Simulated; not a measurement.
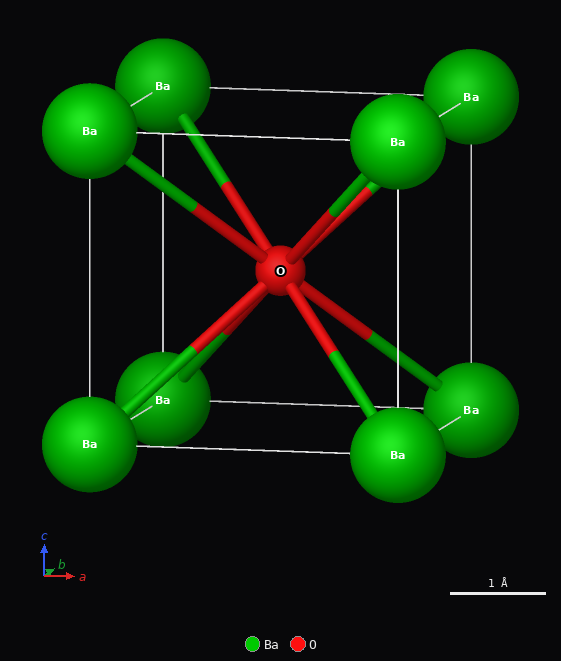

Lattice vibrations of solid BaO (a generated structure) at a fixed volume, at the zone centre. A ball-and-stick model of the cell of the calculation, seen slightly off an axis.

Method: DFT PBE, scalar-relativistic, plane waves, PAW.

Input file:
```yaml
crystal:
  lattice:
    - [3.3342, 0.0, 0.0]
    - [0.0, 3.3342, 0.0]
    - [0.0, 0.0, 3.3342]
  atoms:
    - { symbol: Ba, position: [0.0, 0.0, 0.0] }
    - { symbol: O, position: [0.5, 0.5, 0.5] }
basis:
  ecutwfc: 420
kpoints:
  mp_grid: { grid: [8, 8, 8] }
hamiltonian:
  xc: pbe
scf:
  occupations: { method: fixed }
output:
  eigenvalues: true
phonons:
  method: dfpt
  dielectric: true
  rigid_motions: translations
  eigenvectors: true
```

Run as
```bash
dft run input.yaml --threads 1 --pin off --max-ram 1228MiB --backend cpu --events-out ev --progress --plain --runs-dir out
```

Frequencies are those without the non-analytic (LO–TO) term.

### Which optical modes does it have, at what frequencies, and is it stable there?

The calculation's cell holds 2 atoms, so there are 3 optical modes, in 1 level. The optical modes span T₁u. One level is unstable (imaginary frequency).

```
level  symmetry  frequency (cm⁻¹)         activity
    1       T₁u               84i  infrared-active
```

The displacement patterns (one member of each degenerate set):

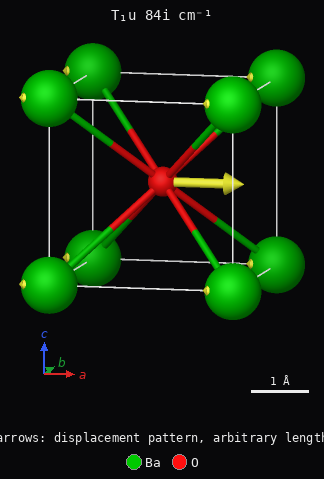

Cost: the PBE phonon run behind this needed 41 s (wall time) on one thread of Arm Neoverse N1, with a peak memory of 0.5 GiB. The host was shared, and the program was a development build.
